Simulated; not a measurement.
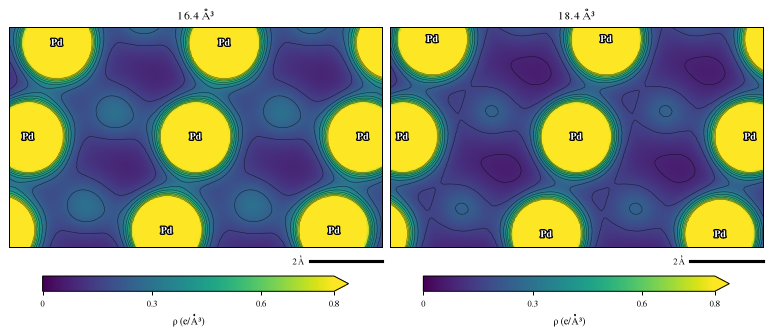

Pd. The valence pseudo-density of cells scaled evenly to different volumes (given per atom above each panel), on the (001) plane of each (indices in the axes of the cell below), at one length scale and on one colour scale.

A generated structure, not necessarily the stable one.

Method: DFT, revPBE, plane waves (420 eV) with PAW, scalar-relativistic.

Core electrons are frozen (PAW), and the valence fields are smoothed inside the atomic spheres.

The largest cell:

```
Pd
1.0
    -3.03426    3.45646    1.37711
     3.45646   -3.03426    1.37711
     1.96768    1.96768   -0.60383
Pd
2
Direct
  0.00814 0.99186 0.00000
  0.74186 0.25814 0.50000
```

| volume (Å³/atom) | Pd–Pd contact in the plane (Å) | ρ at its midpoint (e/Å³) | 
| --- | --- | --- |
| 16.44 | 2.714 | 0.308 | 
| 17.10 | 2.749 | ? | 
| 18.42 | 2.818 | 0.253 | 

What values belong in the row with question marks?

Answer. Over the known rows ln ρ falls by 1.89 per Å of Pd–Pd distance (the line through the two), which gives 0.288 e/Å³ at 2.749 Å; the calculation gives 0.288 e/Å³.

Timing: 3 timed runs behind this (inputs of 2 atoms) took 16 to 37 s of wall time each, on 2 threads (processor not recorded). The program was a development build.
